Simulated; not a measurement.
AlGa₃N₄

The calculation's input:

```
crystal:
  lattice:
    - [1.595215835, 0.9209982917, 10.4217260971]
    - [-1.595215835, 0.9209982917, 10.4217260971]
    - [0.0, -1.8419965835, 10.4217260971]
  atoms:
    - { symbol: Al, position: [0.9999731139, -2.68861e-05, -2.68861e-05] }
    - { symbol: Ga, position: [0.2510211337, 0.2510211337, 0.2510211337] }
    - { symbol: Ga, position: [0.4999230227, 0.4999230227, 0.4999230227] }
    - { symbol: Ga, position: [0.7490697314, 0.7490697314, 0.7490697314] }
    - { symbol: "N", position: [0.3144133648, 0.3144133648, 0.3144133648] }
    - { symbol: "N", position: [0.5628801871, 0.5628801871, 0.5628801871] }
    - { symbol: "N", position: [0.811986929, 0.811986929, 0.811986929] }
    - { symbol: "N", position: [0.0607325174, 0.0607325174, 0.0607325174] }
kpoints:
  mp_grid: { grid: [8, 8, 8] }
hamiltonian:
  xc: r2scan
scf:
  occupations: { method: fermi_dirac, width: 0.02 }
relax:
  f_tol: 0.005
  cell: {}
output:
  write_density: true
  write_potential: true
  elf: true
  volumetric_format: npy
```

Command:

```sh
dft run input.yaml --threads 2 --pin off --max-ram 29491MiB --backend cpu --events-out ev --progress --plain --runs-dir out
```

Below, planes, directions and counts refer to the conventional cell (a = 3.16 Å, b = 3.16 Å, c = 30.95 Å, α = 90.00°, β = 90.00°, γ = 120.00°).

The fields are those of the relaxed geometry.

Space group R3m; started from the ordered alloy on zincblende lattice prototype, which need not be the ambient phase.

The calculation used an electronic-structure code, DFT, r2SCAN, plane waves, PAW.

The density is the valence pseudo-density of a PAW calculation; it isn't the true density close to the nuclei.

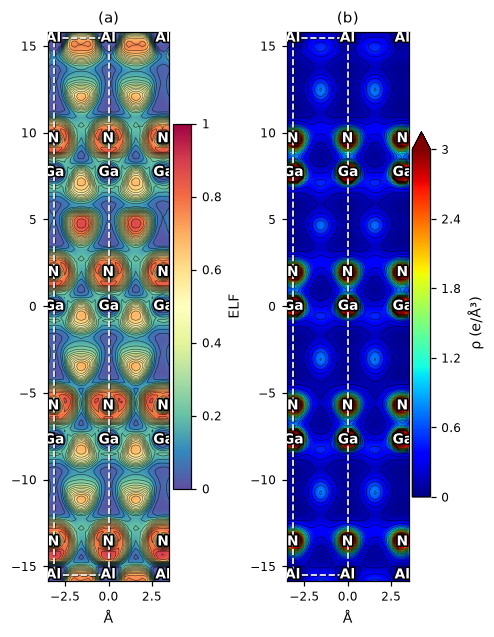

Figure 1. (a) electron localisation function; (b) valence charge density (pseudo) on the (010) plane of the conventional cell.

> Describe what can be read from this map.

- The plane passes through Al, Ga and N nuclei.
- Atoms just off the plane (Al, 0.9 Å away, Ga, 0.9 Å away and N, 0.9 Å away) can leave unmarked features too.
- Al–N (1.88 Å): the density is about 0.71 e/Å³ at the midpoint; the ELF peaks at about 0.90 in the valence shell of N, 0.7 Å from its nucleus, and is about 0.90 at the midpoint.
- Ga–N (1.96 Å): ρ at the midpoint is about 0.74 e/Å³; the ELF peaks at about 0.85 in the valence shell of N, 0.7 Å from its nucleus, and is about 0.45 at the midpoint.
- Between the atoms the lowest density in this plane is 0.03 e/Å³.

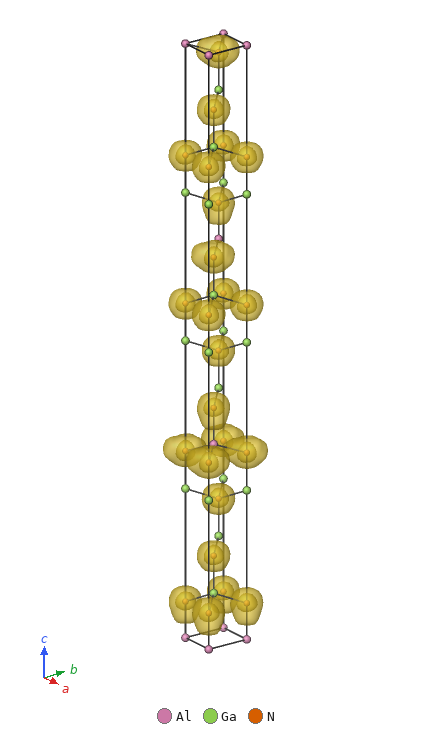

Figure 2. Isosurface of the ELF at 0.75 (yellow), seen slightly off an axis. Core shells and regions of very low density are left out. Sticks mark near contacts.

> Describe the localisation domains.

The surface consists of six regions on N in which the atom's valence shell and bonds are merged and six regions wrapped around N (the valence shell of each), counted in one cell of 24 atoms. Any copies at cell faces, edges or corners count once. Profiles from the grid: Ga–N (1.94 Å): the ELF peaks at about 0.85 in the valence shell of N, 0.7 Å from its nucleus, and is about 0.50 at the midpoint.

> Does the calculation give a band gap?

It is gapped, with a Kohn–Sham gap of 2.6 eV at the computed k-points, an upper bound to the gap of this method.

Time and hardware: the r2SCAN relaxation behind this (8 atoms in its input) took 88 s of wall time on 2 threads of AMD EPYC 7R13 (Zen 3), with a peak memory of 0.83 GiB. The host was shared, so the time is rough. The program was a development build.
